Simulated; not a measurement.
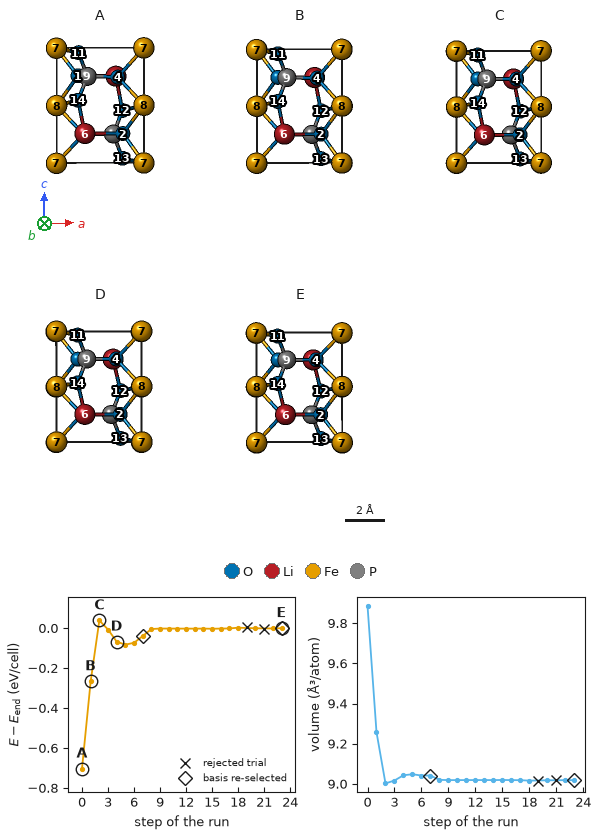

Frames of a relaxation of a crystal of LiFePO4 (a generated structure, set up in P1), marked on the history of the run. A ball-and-stick model of the cell of the calculation, reduced to other axes, seen along the b axis. Lengths and directions refer to the drawn axes.

The start is a distorted structure.

These are results of an electronic-structure code, DFT, PAW plane waves, PBE, not measurements.

Input file:
```yaml
crystal:
  lattice:
    - [2.773892, 4.131958, -0.01849]
    - [2.764306, -4.125546, 0.016255]
    - [0.002492, 0.025916, -6.054015]
  atoms:
    - { symbol: O, position: [0.693087, 0.756657, 0.757243] }
    - { symbol: O, position: [0.302966, 0.242126, 0.253881] }
    - { symbol: O, position: [0.760648, 0.6923, 0.248933] }
    - { symbol: O, position: [0.236281, 0.300277, 0.744595] }
    - { symbol: Li, position: [0.677273, 0.321502, 0.752377] }
    - { symbol: Li, position: [0.324991, 0.676944, 0.255092] }
    - { symbol: Fe, position: [0.006399, 0.002282, 0.997428], spin: 4.0 }
    - { symbol: Fe, position: [0.006831, 0.000834, 0.498972], spin: 4.0 }
    - { symbol: P, position: [0.349428, 0.649172, 0.751588] }
    - { symbol: P, position: [0.646924, 0.350429, 0.250022] }
    - { symbol: O, position: [0.246024, 0.74897, 0.958183] }
    - { symbol: O, position: [0.748753, 0.248454, 0.454528] }
    - { symbol: O, position: [0.753406, 0.247506, 0.03889] }
    - { symbol: O, position: [0.254791, 0.755175, 0.545064] }
kpoints:
  mp_grid: { grid: [4, 4, 3], shift: [0.5, 0.5, 0.0] }
magnetization:
  spin_polarized: true
scf:
  occupations: { method: fermi_dirac }
  lower_state_search: "off"
hamiltonian:
  pseudopotentials: { kind: paw }
  xc: pbe
basis:
  ecutwfc: 420
  fft_grid_basis: typed
relax:
  max_steps: 80
  cell: { p_target: 20.0 }
output:
  forces: true
  stress: true
  eigenvalues: true
  bader: false
  populations: true
  elf: true
  write_potential: true
  volumetric_format: npy
  dos:
    e_range: [-12, 8]
    de: 0.05
    projected: { site_lists: { Fe: [Fe], Li: [Li], O: [O], P: [P] } }
  write_density: true
checkpoint:
  read: saved_state
```

Run as
```bash
dft run input.yaml --threads 2 --pin off --max-ram 4096MiB --backend cpu --events-out ev --progress --plain --runs-dir out
```

Question: Describe the path.

Answer: Li5 moves most relative to the cell: 0.12 Å roughly along [−1 −1 0]. Largest moves by element: Li 0.12 Å, O 0.09 Å, Fe 0.05 Å, P 0.04 Å. Cell: a 4.966 → 4.859 Å (−2.1 %), b 4.977 → 4.859 Å (−2.4 %), c 6.054 → 5.769 Å (−4.7 %), α 89.6° → 90.0°, β 89.6° → 90.0°, γ 67.7° → 68.0°. Volume −8.8 %. Near-neighbour distances that change, for instance: O4–Li5 2.158 → 1.933 Å, O1–Li5 2.132 → 1.932 Å, O3–Li6 2.140 → 1.945 Å, O2–Li6 2.120 → 1.944 Å. Bond angles that change, for instance: O12–Li5–O13 142.0° → 132.0°, Li6–O14–Fe8 101.0° → 109.4°, Li5–O12–Fe8 100.5° → 107.5°. The space group (tolerance 0.01 Å) goes from P1 (No. 1) to Amm2 (No. 38). After 19 accepted moves (23 points after the start) the energy has risen by 0.703 eV per cell of the calculation. With the target pressure of 20 GPa, the enthalpy E + pV changes by −0.816 eV per cell of the calculation. Largest force component: 2.5 eV/Å at the start, 0.0034 eV/Å at the end. The pressure goes from 6.20 to 19.99 GPa. The line search rejected the trial steps at points 19, 21 of the run, counted from 0. At 2 points the geometry stayed and the basis and grid were re-selected for the new cell (energy shift of 33.5 meV per cell of the calculation at most each time). The run took roughly 40 core-minutes on a shared host. From step 0 to 1: O1 moves most (0.05 Å), volume −6.4 %, energy +0.437 eV per cell of the calculation. From step 1 to 2: O4 moves most (0.04 Å), volume −2.8 %, energy +0.305 eV per cell of the calculation. From step 2 to 4: Li5 moves most (0.05 Å), volume +0.5 %, energy −0.106 eV per cell of the calculation. From step 4 to 23: Li6 moves most (0.03 Å), volume −0.3 %, energy +67.4 meV per cell of the calculation.

```csv
step,"E − E(0), meV/atom","largest force component, eV/Å","pressure, GPa","volume, Å³/atom",note
0,0.00,2.4690,6.20,9.888,
1,31.21,1.5288,16.15,9.258,
2,52.97,0.4205,20.95,9.002,
3,49.73,0.2280,20.51,9.017,
4,45.39,0.1624,20.02,9.043,
5,44.32,0.0802,19.88,9.048,
6,45.00,0.0078,20.00,9.042,
7,47.39,0.0081,19.51,9.042,"same geometry, new basis"
8,49.91,0.0038,19.98,9.020,
9,50.08,0.0039,20.00,9.019,
10,50.08,0.0010,20.00,9.019,
11,50.06,0.0007,20.00,9.019,
12,50.06,0.0011,20.00,9.019,
13,50.05,0.0017,20.00,9.019,
14,50.06,0.0020,20.00,9.019,
15,50.01,0.0026,19.99,9.020,
16,50.07,0.0030,20.00,9.019,
17,50.12,0.0034,20.01,9.019,
18,50.39,0.0111,20.07,9.016,
19,50.69,0.0229,20.14,9.014,rejected
20,50.18,0.0057,20.03,9.018,
21,49.96,0.0170,19.96,9.020,rejected
22,50.10,0.0034,20.00,9.019,
23,50.21,0.0034,19.99,9.019,"same geometry, new basis"
```
